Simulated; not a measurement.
## Run report: ZrO2, band-structure calculation

The run: band-structure calculation of ZrO2 (R-3m, 3 atoms in the cell). Method and program: DFT, PBE, plane waves, PAW, no spin polarisation.

The structure was built on a prototype by a generator. The geometry comes from this level: r2SCAN (a point of a series of strains). It belongs to a series of runs on one base structure; here: shear_111 strain +5.3%. Figures and captions count atoms from 1; the log counts them from 0 in places.

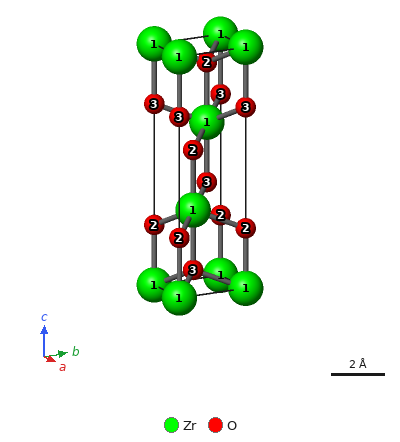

**Figure 1.** The input geometry (ball-and-stick view of the cell 3 times as large as that of the calculation, set on its symmetry axes, seen slightly off an axis; atoms are numbered from 1 in the order of the input).

Results in brief:

```json
{"quantity": "outcome", "value": "converged"}
{"quantity": "space group (tolerance 0.01 Å)", "value": "R-3m (166)"}
{"quantity": "electrons treated", "value": "24"}
{"quantity": "free energy", "value": "−5323.7686 eV"}
{"quantity": "Fermi energy", "value": "12.936 eV"}
{"quantity": "gap on the k-point mesh", "value": "3.23 eV"}
{"quantity": "pressure", "value": "−7.54 GPa"}
{"quantity": "largest force (length of the vector)", "value": "0.024 eV/Å"}
{"quantity": "hardware", "value": "4 threads of an x86-64 CPU, shared host"}
{"quantity": "wall time", "value": "0.81 s (CPU time 2.1 s)"}
{"quantity": "peak memory", "value": "0.38 GiB"}
```

Notes:

The cell is under a tension of 7.5 GPa at this level, so it is not at its volume of zero pressure.

Input file:
```yaml
crystal:
  lattice:
    - [0.0904221561, 2.6351357429, 2.6351357429]
    - [2.6351357429, 0.0904221561, 2.6351357429]
    - [2.6351357429, 2.6351357429, 0.0904221561]
  atoms:
    - { symbol: Zr, position: [0.0, 0.0, 0.0] }
    - { symbol: O, position: [0.248792281, 0.248792281, 0.248792281] }
    - { symbol: O, position: [0.751207719, 0.751207719, 0.751207719] }
kpoints:
  mp_grid: { grid: [8, 8, 8] }
  band_path:
    path:
      - [0.0, 0.0, 0.0]
      - [0.5, 0.0, 0.5]
      - [0.625, 0.25, 0.625]
      - [0.375, 0.375, 0.75]
      - [0.5, 0.5, 0.5]
      - [0.5, 0.25, 0.75]
    npoints: 1
hamiltonian:
  xc: pbe
scf:
  occupations: { method: fermi_dirac, width: 0.02 }
  n_extra_bands: 4
output:
  forces: true
  stress: true
  eigenvalues: true
  write_density: true
  write_potential: true
  elf: true
  volumetric_format: npy
```

Command:
```bash
dft run input.yaml --threads 4 --pin off --max-ram 3686MiB --backend cpu --events-out ev --progress --plain --runs-dir out
```

What the program printed:
```
scf.n_extra_bands = 4 over 12 filled bands (N_el = 24.0): the run solves 16 bands
Engine: dft, x86_64-unknown-linux-gnu
Pseudopotentials: kind: paw
Pseudopotential: Zr, paw, valence charge 12, recommended cutoff 420 eV (normal), Zr.paw
Pseudopotential: O, paw, valence charge 6, recommended cutoff 420 eV (normal), O.paw
Functional definition: PBE
  parameter kappa = 0.804
  parameter beta = 0.06672455060314922
  exchange = pbe_x(kappa = kappa, mu = beta*pi^2/3)
  correlation = pbe_c(beta = beta)
Crystal: 3 atoms, lattice volume = 34.714 Å³
Basis set: ecut = 420 eV, 677 PW (Γ), exchange–correlation on 50×50×50 points (8 copies of the dense FFT grid, shifted against one another)
Bands: 16, of which v1, the nominal top of the filled ones, is band 12 counted from 1 (11 counted from 0)
Symmetry: 12 space group operations
Space group: R-3m (ITA 166), of the structure as read, at distance tolerance 3.3e-5 Å
k-points: 65 of 512
Non-local potential: Zr, projectors of the file, l = 0: 3, l = 1: 2, l = 2: 2, l = 3: 2
Non-local potential: O, projectors of the file, l = 0: 2, l = 1: 2, l = 2: 1
PAW form: soft (Blöchl's): semilocal exchange-correlation on the pseudo side does not see the compensation charge
PAW one-centre angular grid: Zr, 590 points (default); XC on 64 Gauss nodes
PAW one-centre angular grid: O, 110 points (default); XC on 64 Gauss nodes
Initial density: superposition of atomic densities (neutral atoms: chi_scale 0, normalization atom), corrected by the library's trained network
Initial wavefunctions: pseudopotential atomic-orbital guess
Functional: x = pbe(κ = 0.804, μ = 0.2195149727645171), c = pbe(β = 0.06672455060314922)
SCF iter   1: F=—  HF=-5323.768813 eV  |F-HF|=—  |Δ(HF+E_count)|=         —  Δρ=2.06e-3  dr2=1.08e-3  ethr=1.77e-3  ⟨swp⟩=6.1  Hψ=4905  notcnv=0
preconditioner: auto → none  [insulator: Δε(μ)=3.266 eV  Ē_g=16.884 eV  σ=0.020 eV  W_gap=1.00  n_scr=14 (ndim 8)  ℏωp=29.6 eV  f_vac=0.029  D(μ)=0.00/eV (n_scr^D=0)  ε∞_Penn≈4.1]
SCF iter   2: F=—  HF=-5323.768620 eV  |F-HF|=—  |Δ(HF+E_count)|=   1.93e-4  Δρ=1.48e-3  dr2=6.45e-4  ethr=4.51e-6  ⟨swp⟩=2.0  Hψ=2586  notcnv=0
SCF iter   3: F=—  HF=-5323.768483 eV  |F-HF|=—  |Δ(HF+E_count)|=   1.37e-4  Δρ=5.58e-4  dr2=2.52e-5  ethr=2.69e-6  ⟨swp⟩=2.0  Hψ=1504  notcnv=0
SCF iter   4: F=—  HF=-5323.768588 eV  |F-HF|=—  |Δ(HF+E_count)|=   1.05e-4  Δρ=1.75e-4  dr2=2.35e-6  ethr=1.05e-7  ⟨swp⟩=2.0  Hψ=1612  notcnv=0
iter 5 did not close the SCF: its close was put off for the readings that it lacked (scf_convergence_deferred on its scf_iter line)
SCF iter   5: F=-5323.768596 eV  HF=-5323.768596 eV  |F-HF|=9.82e-8  |Δ(HF+E_count)|=   7.84e-6  Δρ=1.56e-5  dr2=2.44e-8  ethr=9.81e-9  ⟨swp⟩=2.0  Hψ=1784  notcnv=0
SCF iter   6: F=-5323.768596 eV  HF=-5323.768596 eV  |F-HF|=5.04e-10  |Δ(HF+E_count)|=   1.12e-7  Δρ=2.17e-6  dr2=9.26e-10  ethr=1.02e-10  ⟨swp⟩=5.8  Hψ=6196  notcnv=0
SCF 1 converged in 6 iterations: F = -5323.768596 eV  dr2 = 9.26e-10
  greatest PAW one-centre occupation: 0.995 electrons in one spin orbital (limit 2), on the Zr atom at site 0 (counted from 0), in its partial waves of l = 0
NSCF: frozen V_eff on 6 k-points
SCF converged after 6 iterations
Free energy (F): -5323.768596 eV
Harris-Foulkes:  -5323.768596 eV  (|F-HF|=5.04e-10)
Internal energy: -5323.768596 eV  (E = F + TS)
E sigma→0 (E₀):  -5323.768596 eV
Fermi energy:    12.935889 eV
--- Per-component energies (eV) ---
  E_band       = -80.444605
  E_kinetic    = 683.492354
  E_local      = -1180.489420  (includes V_loc(G=0)·N_el)
  E_nonlocal   = 171.004253
  E_hartree    = 388.228360
  E_xc         = -310.947291
  E_vxc        = -381.457942  (∫ρ·V_xc dr)
  E_paw        = -3268.403409  (= ΣΔE_a)
  E_vpaw       = -149.455171  (= ΣTr[D̂ρ^β])
  E_aug_tail   = 0.004979  (compensation charges beyond the density's cutoff)
  E_ewald      = -1806.658422
  E_smearing   = -0.000000  (= −TS)
  E_closure    = 0.000000  (closes the sum)
  Σ components = -5323.768596   (vs F -5323.768596, Δ=0.00e0)
--- Forces (eV/Å), atoms counted from 1 ---
  atom   1  Zr     0.00000000    -0.00000000     0.00000000
  atom   2  O     -0.01383242    -0.01383242    -0.01383242
  atom   3  O      0.01383242     0.01383242     0.01383242
  max |Σ_I F_I| component: 3.47e-18 eV/Å
--- Stress (GPa, compression-positive) ---
       -7.544993      -1.731485      -1.731485
       -1.731485      -7.544993      -1.731485
       -1.731485      -1.731485      -7.544993
  P = ⅓ Tr σ = -7.5450 GPa (-75.450 kbar)
--- Band table (eV; the first three rows and the last of 65) ---
  k-point 0: bands = ["-36.9966", "-14.8280", "-14.8000", "-14.8000", "-6.6272", "-4.2526", "6.3069", "6.4262", "6.4262", "10.7745", "10.7745", "10.8763", "14.5487", "14.5487", "17.5197", "19.8249"]
  k-point 1: bands = ["-36.9910", "-14.8936", "-14.8324", "-14.8105", "-6.4309", "-4.3993", "6.4674", "6.5698", "6.8043", "10.3977", "10.5200", "10.5879", "14.8035", "14.8322", "17.9781", "19.6235"]
  k-point 2: bands = ["-36.9772", "-15.1017", "-14.8484", "-14.8355", "-6.0002", "-4.6729", "6.8417", "6.9164", "7.7210", "9.6602", "10.0636", "10.0827", "15.1469", "15.2671", "17.7822", "19.2342"]
  k-point 64: bands = ["-36.9686", "-15.3061", "-14.8430", "-14.8430", "-5.6708", "-4.7727", "7.3243", "7.3243", "8.8331", "9.0002", "9.7420", "9.7420", "15.0469", "15.0469", "16.5485", "19.4202"]
```

File bands.tsv:
```
# k_distance	band_0	band_1	band_2	band_3	band_4	band_5	band_6	band_7	band_8	band_9	band_10	band_11	band_12	band_13	band_14	band_15
# fermi_ev = 12.935889
# lock_threshold_ev = 1e-6
# [0, 0, 0] at k_distance = 0.000000
# [0.5, 0, 0.5] at k_distance = 1.214090
# [0.625, 0.25, 0.625] at k_distance = 1.635975
# [0.375, 0.375, 0.75] at k_distance = 2.391983
# [0.5, 0.5, 0.5] at k_distance = 3.147992
# [0.5, 0.25, 0.75] at k_distance = 4.020955
# levels_relative_to = fermi_ev
# free_energy_ev = -5323.768596
# largest_residual_norms_ev = 1.561e-3 7.488e-4 7.015e-4 7.743e-4 2.568e-4 4.452e-4 7.535e-4 1.165e-3 1.276e-3 9.708e-4 1.004e-3 7.935e-4 1.459e-3 1.151e-3 1.493e-3 1.721e-3
0.000000	-49.932516	-27.763880	-27.735914	-27.735914	-19.563069	-17.188443	-6.628946	-6.509684	-6.509684	-2.161391	-2.161391	-2.059631	1.612830	1.612830	4.583792	6.888980
1.214090	-49.884401	-28.337707	-27.891634	-27.871286	-18.286360	-17.712182	-7.234614	-4.760210	-4.552372	-3.254036	-2.864318	-1.621861	2.011934	2.876680	3.661483	5.091812
1.635975	-49.886759	-28.227624	-28.005606	-27.846223	-18.217421	-17.797158	-6.710460	-5.118549	-4.466207	-3.847582	-2.643936	-1.942827	2.189575	2.894422	3.833852	4.644093
2.391983	-49.886759	-28.227624	-28.005606	-27.846223	-18.217421	-17.797158	-6.710460	-5.118549	-4.466207	-3.847582	-2.643936	-1.942827	2.189575	2.894422	3.833852	4.644093
3.147992	-49.904462	-28.241992	-27.778842	-27.778842	-18.606662	-17.708623	-5.611629	-5.611629	-4.102835	-3.935722	-3.193904	-3.193904	2.110990	2.110990	3.612592	6.484290
4.020955	-49.884368	-28.153853	-28.078493	-27.885902	-18.064766	-17.912216	-6.133065	-6.063372	-4.021294	-3.812779	-2.904560	-1.805747	2.616130	2.724752	3.899503	4.517808
```

File rho_z.tsv:
```
# z_ang	rho[e/angstrom^3]
# format = dft-planar-average/11
# lattice	0.090422156	2.635135743	2.635135743
# lattice	2.635135743	0.090422156	2.635135743
# lattice	2.635135743	2.635135743	0.090422156
# sites	3
# site	40	0.000000000	0.000000000	0.000000000
# site	8	1.333699199	1.333699199	1.333699199
# site	8	4.026994443	4.026994443	4.026994443
0.000000	8.958591e-1
0.149110	9.042276e-1
0.298219	9.241393e-1
0.447329	9.403245e-1
0.596439	9.340332e-1
0.745548	8.948129e-1
0.894658	8.238694e-1
1.043768	7.276301e-1
1.192877	6.130329e-1
1.341987	4.906989e-1
1.491097	3.795358e-1
1.640206	3.002325e-1
1.789316	2.616965e-1
1.938426	2.616965e-1
2.087535	3.002325e-1
2.236645	3.795358e-1
2.385755	4.906989e-1
2.534864	6.130329e-1
2.683974	7.276301e-1
2.833084	8.238694e-1
2.982193	8.948129e-1
3.131303	9.340332e-1
3.280413	9.403245e-1
3.429522	9.241393e-1
3.578632	9.042276e-1
```

File v_z.tsv:
```
# z_ang	v_es[eV]	v_tot[eV]
# format = dft-planar-average/11
# xc	pbe
# density_cutoff_ev	1680
# datasets	Zr=:simpson_from_first_knot:soft	O=:simpson_from_first_knot:soft
# lattice	0.090422156	2.635135743	2.635135743
# lattice	2.635135743	0.090422156	2.635135743
# lattice	2.635135743	2.635135743	0.090422156
# sites	3
# site	40	0.000000000	0.000000000	0.000000000
# site	8	1.333699199	1.333699199	1.333699199
# site	8	4.026994443	4.026994443	4.026994443
0.000000	-1.066800e0	-1.458627e1
0.149110	-1.222264e0	-1.474855e1
0.298219	-1.260423e0	-1.472128e1
0.447329	-7.928691e-1	-1.405569e1
0.596439	2.023159e-1	-1.270020e1
0.745548	1.652359e0	-1.070305e1
0.894658	3.469112e0	-8.255618e0
1.043768	5.469935e0	-5.547345e0
1.192877	7.507884e0	-2.819673e0
1.341987	9.492404e0	-3.859463e-1
1.491097	1.134231e1	1.823697e0
1.640206	1.295623e1	3.810096e0
1.789316	1.404678e1	5.082081e0
1.938426	1.404678e1	5.082081e0
2.087535	1.295623e1	3.810096e0
2.236645	1.134231e1	1.823697e0
2.385755	9.492404e0	-3.859463e-1
2.534864	7.507884e0	-2.819673e0
2.683974	5.469935e0	-5.547345e0
2.833084	3.469112e0	-8.255618e0
2.982193	1.652359e0	-1.070305e1
3.131303	2.023159e-1	-1.270020e1
3.280413	-7.928691e-1	-1.405569e1
3.429522	-1.260423e0	-1.472128e1
3.578632	-1.222264e0	-1.474855e1
```

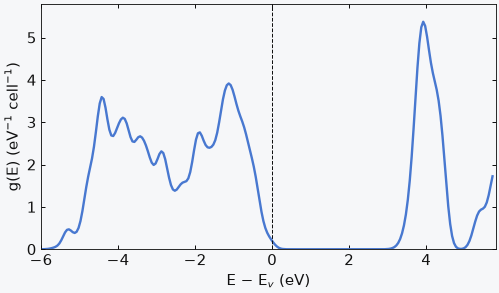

**Figure 2.** Density of states (the curve is built from the levels of the k mesh with Gaussians 0.3 eV wide, which also blur the band edges), with energies from the valence-band top. There is a gap of 3.23 eV on the k-point mesh. Small ripples come from the finite k-point mesh.

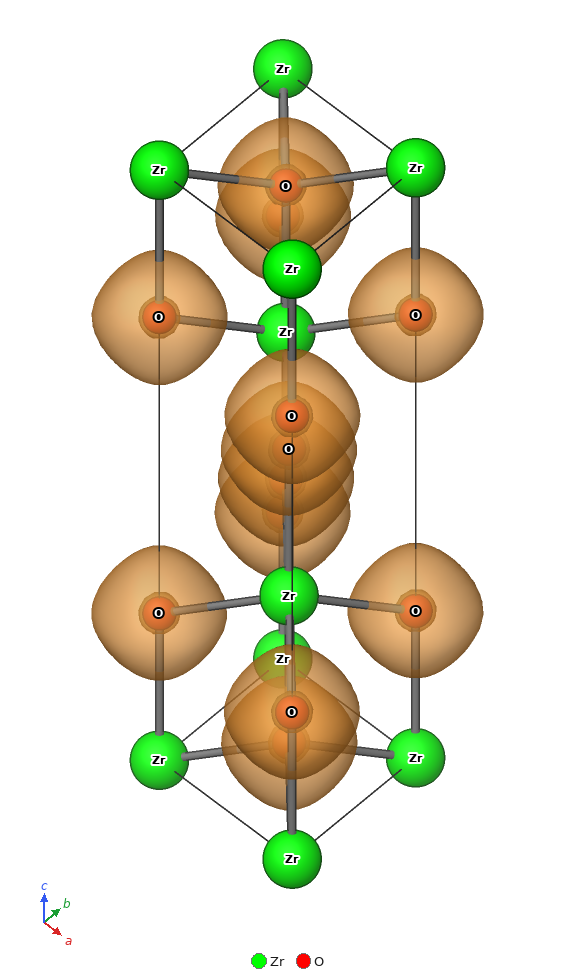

**Figure 3.** Isosurface of the ELF at 0.6 (orange), seen at an oblique angle. Only the valence region is drawn (cores and ρ < 0.01 e/Å³ removed). Sticks mark near contacts. The outline is the cell set on symmetry axes. Profiles from the grid: Zr–O (2.22 Å): the ELF peaks at about 0.85 in the valence shell of O, 0.6 Å from its nucleus, and drops to about 0.20 between the two atoms. Zr–O (2.31 Å): the ELF peaks at about 0.85 in the valence shell of O, 0.7 Å from its nucleus, and drops to about 0.15 between the two atoms. The plotted fields are those of the smooth pseudo-waves, so they aren't physical inside the PAW spheres.

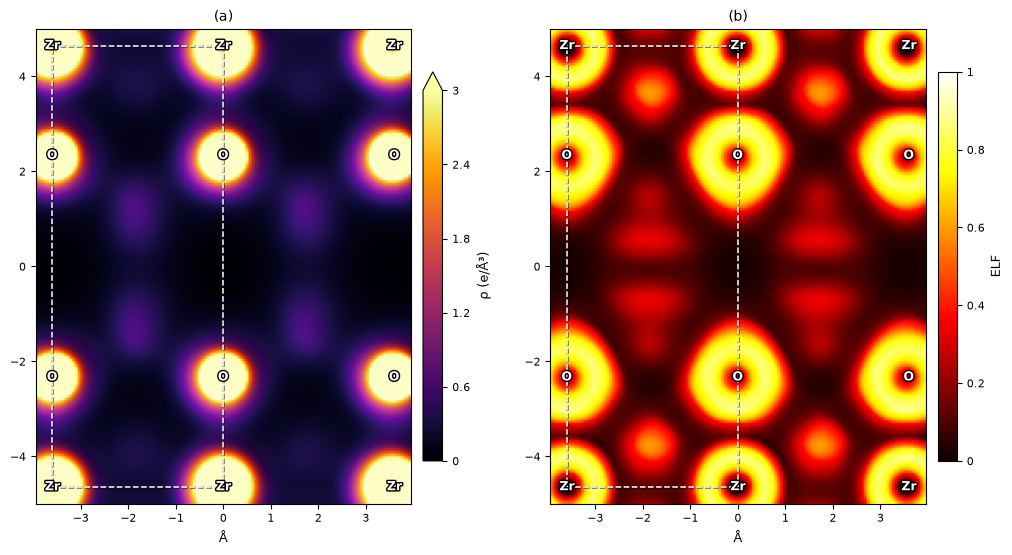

**Figure 4.** (a) valence charge density (pseudo); (b) electron localisation function on the (100) plane of the conventional cell. Atoms in the plane: Zr and O. Zr–O (2.31 Å): ρ at the midpoint is about 0.41 e/Å³; the ELF peaks at about 0.85 in the valence shell of O, 0.7 Å from its nucleus, and drops to about 0.15 between the two atoms. Away from the nuclei the density in this plane falls to 0.02 e/Å³ at its lowest. The strong features right at Zr lie inside the PAW spheres (semicore, d or f shells) and say nothing about bonding.
